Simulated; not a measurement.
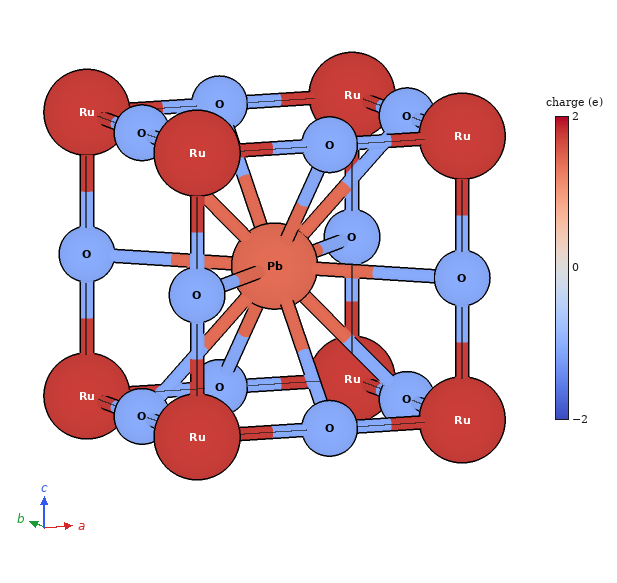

Shown here is a ball-and-stick view of the crystal, taken slightly off an axis. Thin lines show the simulation cell, with boundary atoms drawn in all their periodic places. The atoms of this RuPbO3 cell are coloured by their Bader charge.

Theory: DFT, PAW plane waves, PBEsol. Numerical settings: plane waves up to 420 eV, k-point mesh 6×6×6, Fermi-Dirac smearing of 0.019 eV, collinear spins. The state is ferromagnetic.

Which atoms are positive and which negative?

Most positive: Ru; most negative: O. Charges: about Ru +1.7 e; Pb +1.4 e; O -1.0 e.

The model was built from a generated cell, made by putting these elements into a known structure type (the compound may or may not exist in this form). What is shown is the relaxed result from the program, DFT, PAW plane waves, PBEsol.

Cost: the run behind this (5 atoms in its input) took 43 s of wall time on 2 threads of Arm Neoverse V1, with a peak memory of 0.39 GiB. The host was shared, and the program was a development build.
